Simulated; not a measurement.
System: SiC.

Calculation: relaxed lattice of one prototype by several density functionals, zero stress, symmetry kept, spin-unpolarised plane waves.

```tsv
setting	value
prototype	h-MgO (five-fold)
atoms in cell	4
periodic directions	3
```

Describe the result: the volume per atom by functional. The cases: HSE06; LDA; PBEsol; PBE; r2SCAN.

The least value, 10.005 Å³, is that of LDA, and the largest, 10.561 Å³, that of PBE. In rising order: LDA (10.005), PBEsol (10.194), HSE06 (10.296), r2SCAN (10.512), PBE (10.561), in Å³. The lattice constant a, in Å, is 3.142 for HSE06, 3.147 for LDA, 3.167 for PBEsol, 3.165 for PBE and 3.137 for r2SCAN. The lattice constant c, in Å, is 4.817 for HSE06, 4.667 for LDA, 4.696 for PBEsol, 4.870 for PBE and 4.933 for r2SCAN.

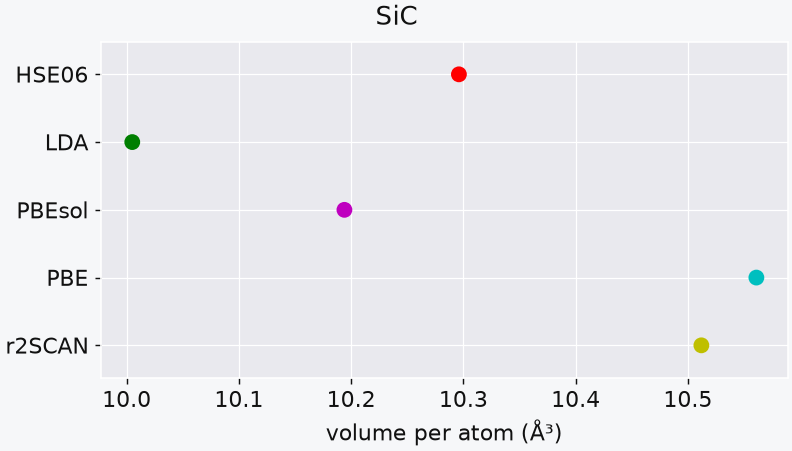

Time and hardware: 5 timed runs behind this (inputs of 4 atoms) needed 29 s to 3.9 min of wall time each (median 76 s), on 2 threads (processor not recorded). The program was a development build.
